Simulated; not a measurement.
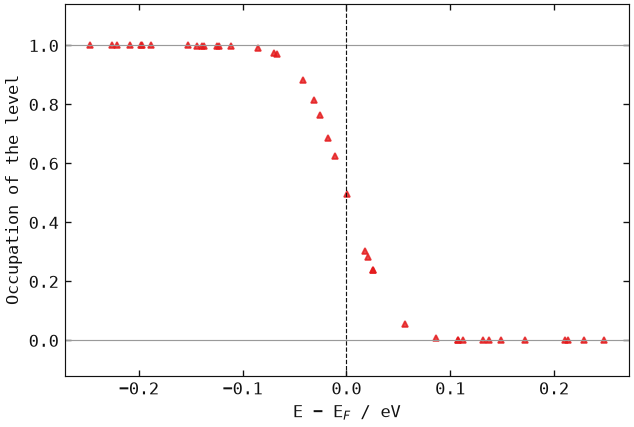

Occupations of the one-electron levels of the k mesh against their energy, from a run on SbRu, space group Fm-3m (No. 225), 2 atoms in the cell, with the program.

Name the smearing function and its width.

Gaussian smearing with a width of 0.05 eV. The occupations stay between 0 and 1 and die off fast, as an error function; the slope at the Fermi level is 1/(√π × width).

Cost: the run behind this (2 atoms in its input) needed 4.6 s on 2 threads of Arm Neoverse V2, with a peak memory of 0.46 GiB. The host was shared, and the program was a development build.
